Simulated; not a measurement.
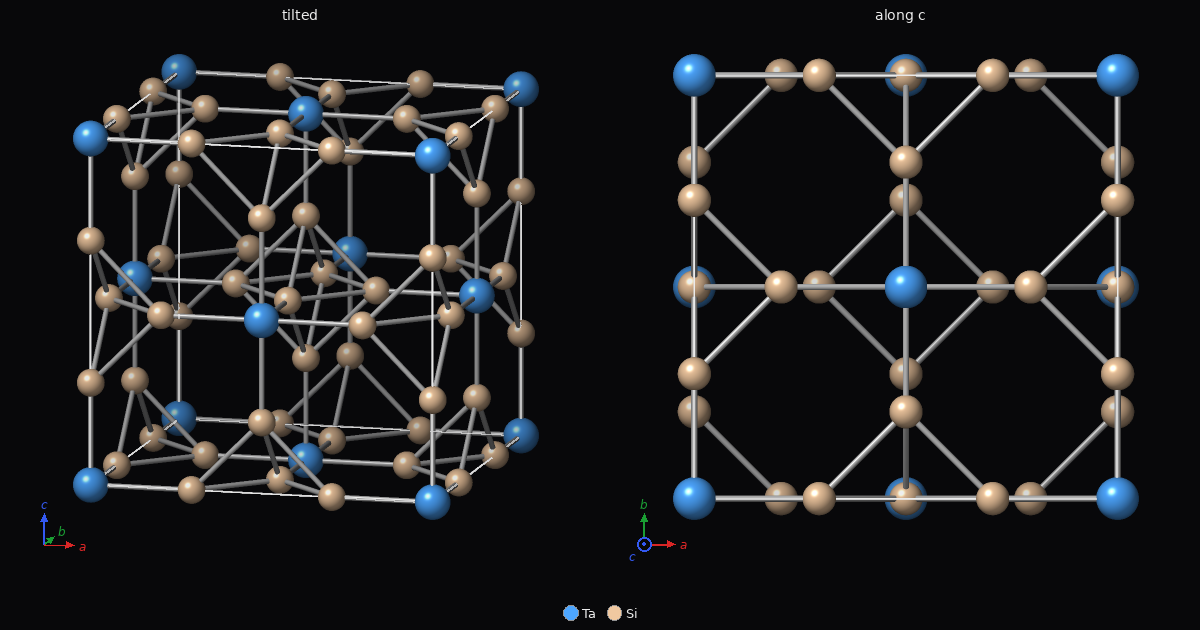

A ball-and-stick rendering, viewed slightly off an axis and along the c axis. One conventional unit cell is framed, with atoms on its boundary repeated. Cell: a = 8.54 Å, b = 8.54 Å, c = 8.54 Å, α = 90.00°, β = 90.00°, γ = 90.00°.

Provenance: a random cell made by a generator, so it need not be a real form of the compound. Earlier steps of the study may have refined or changed the cell and positions. The program was used for an electronic-structure calculation on it.

### What is this?

Its composition is TaSi6. It belongs to space group Fm-3m (No. 225) and has a face-centred cubic lattice. Cell content 4 Ta, 24 Si; Z = 4. Each Ta is bonded to six Si in an octahedral arrangement at about 2.5 Å. The neighbours of Si are four Si and one Ta (about 2.5 Å to Si, 2.5 Å to Ta). The bonds build a three-dimensional framework.

Run with an electronic-structure code, DFT PBE, scalar-relativistic, plane waves, PAW and these settings: a cutoff energy of 420 eV, k-points about 0.16 Å⁻¹ apart, Gaussian smearing of 0.1 eV, no spin polarisation.

### Classify it as metallic or gapped, with the value.

No gap: in this calculation bands cross the Fermi level.

### What net charge does each kind of atom have (Bader)?

Ta +0.83 e; Si -0.14 e.

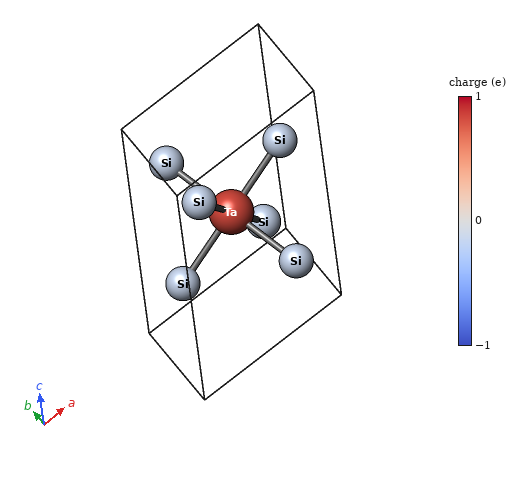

The atoms coloured by those charges. The run's cell of 7 atoms is drawn, so axes and origin can differ from the first picture.

### Are forces and stress small enough to call this relaxed?

Yes. All forces vanish to within 0.01 eV/Å. The pressure is 0.0 GPa, close to zero.

Cost: the PBE single point behind this (7 atoms in its input) took 76 s of wall time on one thread of Arm Neoverse V2, with a peak memory of 0.55 GiB. Command: `dft run input.yaml --threads 1 --pin off --max-ram 2048MiB --backend cpu --events-out ev --progress --plain --runs-dir out`. The host was shared with other jobs. The program was a development build.
